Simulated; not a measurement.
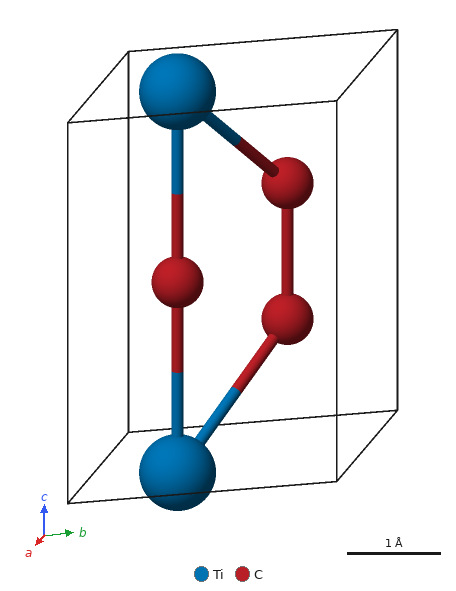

A ball-and-stick rendering, viewed slightly off an axis. Thin lines show the conventional unit cell, with boundary atoms drawn in all their periodic places. Cell: a = 3.05 Å, b = 3.05 Å, c = 4.26 Å, α = 90.00°, β = 90.00°, γ = 120.00°.

Provenance: a structure type filled with these elements by a generator (whether the compound takes this form wasn't checked). Earlier steps of the study may have refined or changed the cell and positions. A calculation with the program used it as input.

Q: Explain the picture.

A: The material is TiC3. It belongs to space group P-6m2 (No. 187) and has a primitive hexagonal lattice. Counting shared atoms by their share gives 1 Ti, 3 C, or 4 atoms. Ti is surrounded by eight C at about 2.1 to 2.2 Å. C takes two kinds of site: 1f with two Ti in a linear arrangement at about 2.1 Å; 2h with three Ti and one C (about 2.2 Å to Ti, 1.5 Å to C). Some metal-metal contacts may not be counted. The bonds build a three-dimensional framework.

Theory: DFT PBE, scalar-relativistic, plane waves, PAW. Numerical settings: 420 eV cutoff, 18×18×12 k-mesh, Gaussian smearing of 0.1 eV, no spin polarisation.

Q: Is the electronic structure metallic or gapped?

A: No gap: in this calculation bands cross the Fermi level.

Q: What does a Bader analysis give?

A: Ti +1.50 e; C -0.64 to -0.22 e.

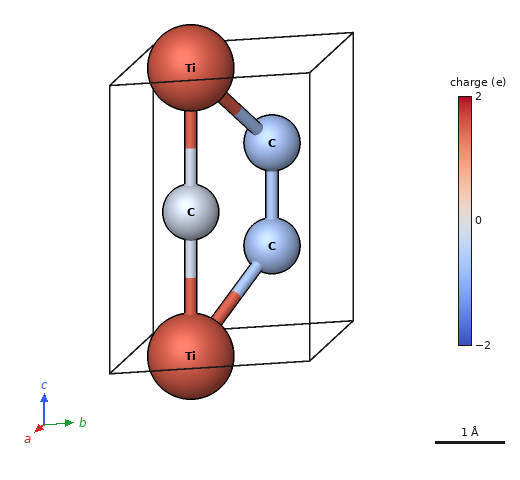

The atoms coloured by those charges. The run's cell of 4 atoms is drawn.

Q: Has the structure come to rest?

A: Yes. The largest force is 0.01 eV/Å. The pressure is 0.0 GPa, close to zero.

The PBE single point behind this (4 atoms in its input) took 71 s of wall time on one thread of Intel Xeon at 2.7 GHz, with a peak memory of 0.5 GiB. The command was `dft run input.yaml --threads 1 --pin off --max-ram 2560MiB --backend cpu --events-out ev --progress --plain --runs-dir out`. The host was shared with other jobs. The program was a development build.
